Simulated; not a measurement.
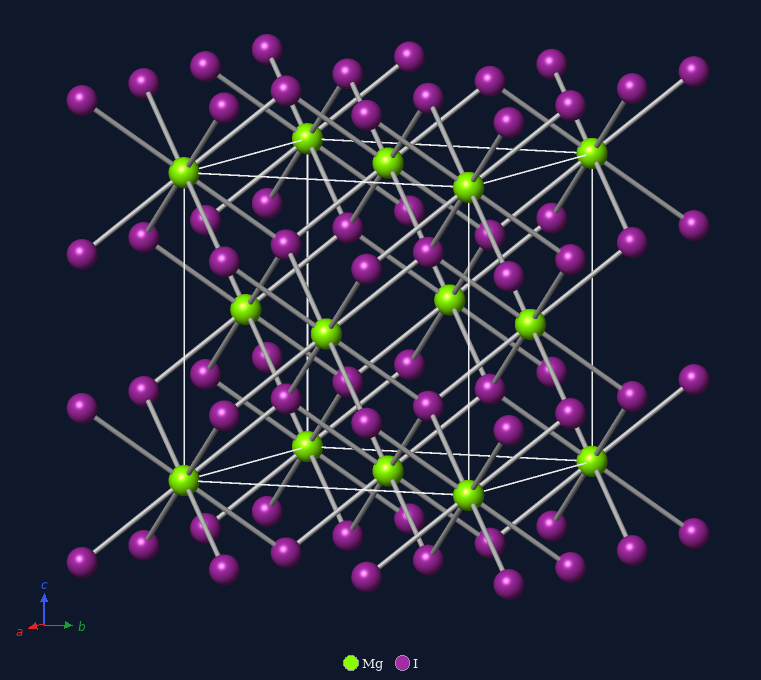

The crystal in a ball-and-stick representation, seen slightly off an axis. The edges of the conventional unit cell are marked. Bonded atoms from the next cells complete the picture.

MgI2, fluorite (CaF₂ type), space group Fm-3m (No. 225), a = 7.659 Å, b = 7.659 Å, c = 7.659 Å, α = 90.00°, β = 90.00°, γ = 90.00°. Source of the structure: a structure type filled with these elements by a generator (whether the compound takes this form wasn't checked). The cell was then strained or its atoms displaced on purpose. A calculation with the program used it as input.

This one geometry was computed with an electronic-structure code (DFT, plane waves, PAW) at three levels of theory: r2SCAN, PBE and HSE06. It was relaxed with r2SCAN and then strained.

How does the band gap change with the level of theory?

Answer. PBE: a gap of 0.50 eV, indirect; r2SCAN: a gap of 1.22 eV, indirect; HSE06: a gap of 1.30 eV, indirect.

Collect the results in a table.

Answer.
| level | cutoff (eV) | k-mesh of the run's cell | gap (eV) | pressure (GPa) |
| --- | --- | --- | --- | --- |
| r2SCAN | 500 | 6×6×6 | 1.22 | -1.6 |
| PBE | 420 | 6×6×6 | 0.50 | -1.3 |
| HSE06 | 420 | 4×4×4 | 1.30 | -1.9 |

Gaps are taken on the k-mesh, the band path or extra points of each run.

Wall-clock times with 3 atoms in the input: PBE single point, 5 s; r2SCAN single point, 9.2 s; HSE06 single point, 2.9 min. They ran on 4 threads (processor not recorded). Launch command: `dft run input.yaml --threads 4 --pin off --max-ram 3686MiB --backend cpu --events-out ev --progress --plain --runs-dir out`. This isn't a like-for-like benchmark. The program was a development build.
